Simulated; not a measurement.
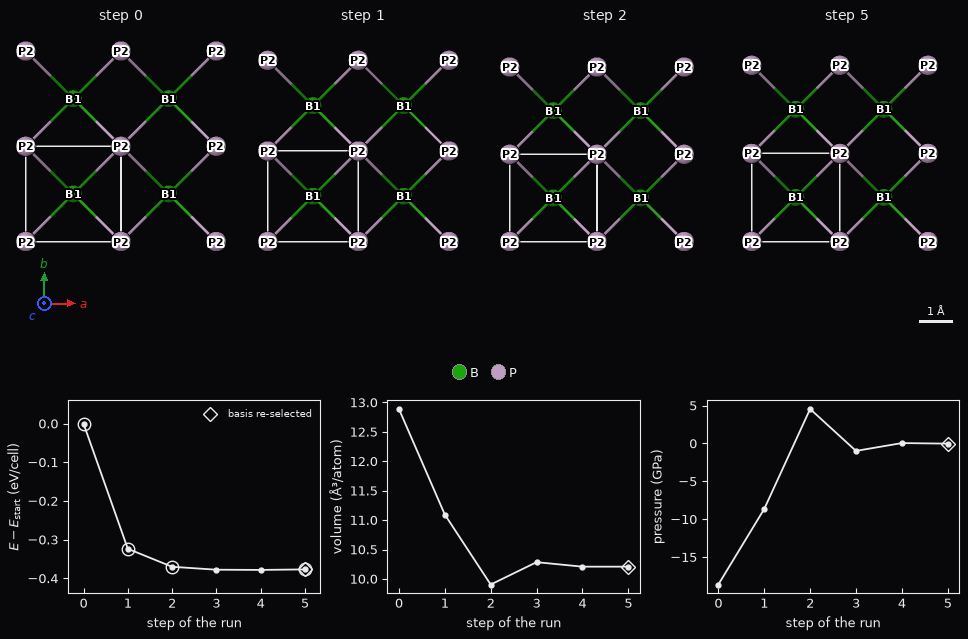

Frames of a relaxation of a crystal of BP (a generated structure, set up in Pm-3m) (coarse preliminary run), marked on the history of the run. Style: ball-and-stick. Shown: the cell of the calculation, repeated 2 × 2 × 1 with one cell outlined, along the c axis.

Level of theory: DFT PBE, scalar-relativistic, plane waves, PAW.

The input:
```yaml
crystal:
  lattice:
    - [2.95404935, 0.0, 0.0]
    - [0.0, 2.95404935, 0.0]
    - [0.0, 0.0, 2.95404935]
  atoms:
    - { symbol: B, position: [0.5, 0.5, 0.5] }
    - { symbol: P, position: [0.0, 0.0, 0.0] }
basis:
  ecutwfc: 420
kpoints:
  mp_grid: { grid: [6, 6, 6] }
hamiltonian:
  xc: pbe
scf:
  occupations: { method: gaussian, width: 0.1 }
  lower_state_search: "off"
output:
  forces: true
  stress: true
  eigenvalues: true
relax:
  adjacent_minimum: "off"
  f_tol: 0.04
  max_steps: 70
  cell: { stress_tol: 0.4 }
```

Command:
```bash
dft run input.yaml --threads 1 --pin off --max-ram 2048MiB --backend cpu --events-out ev --progress --plain --runs-dir out
```

### Describe the path.

No atom moves by more than 0.005 Å relative to the cell. The drawn cell changes as follows: a = b = c 2.954 → 2.733 Å (−7.5 %); the volume changes by −20.8 %. Near-neighbour distances that change, for instance: B1–P2 2.558 → 2.367 Å. The space group stays Pm-3m (No. 221). The energy falls by 0.377 eV per cell of the calculation in 4 accepted moves (5 points after the start). All forces vanish by symmetry, so only the cell relaxes. The pressure goes from −18.61 to −0.02 GPa. The SCF was repeated once at an unchanged geometry on a basis and grid sized afresh for the cell, which shifted the energy by 1.3 meV per cell of the calculation at most. Energy changes below include the shifts from bases selected anew. From step 0 to 1: volume −13.9 %, energy −0.323 eV per cell of the calculation. From step 1 to 2: volume −10.7 %, energy −46.5 meV per cell of the calculation. From step 2 to 5: volume +3.1 %, energy −6.8 meV per cell of the calculation.

```json
{"step": "0", "E − E(0), meV/atom": "0.00", "pressure, GPa": "-18.61", "volume, Å³/atom": "12.889", "note": ""}
{"step": "1", "E − E(0), meV/atom": "-161.73", "pressure, GPa": "-8.64", "volume, Å³/atom": "11.094", "note": ""}
{"step": "2", "E − E(0), meV/atom": "-185.00", "pressure, GPa": "4.55", "volume, Å³/atom": "9.904", "note": ""}
{"step": "3", "E − E(0), meV/atom": "-188.80", "pressure, GPa": "-0.98", "volume, Å³/atom": "10.285", "note": ""}
{"step": "4", "E − E(0), meV/atom": "-189.07", "pressure, GPa": "0.05", "volume, Å³/atom": "10.208", "note": ""}
{"step": "5", "E − E(0), meV/atom": "-188.41", "pressure, GPa": "-0.02", "volume, Å³/atom": "10.208", "note": "same geometry, new basis"}
```

Timing: the PBE cell relaxation behind this (2 atoms in its input) took 3.9 s on one thread of Intel Xeon Platinum 8259CL (Skylake/Cascade Lake), with a peak memory of 0.33 GiB. The host was shared, so the time is rough. The program was a development build.
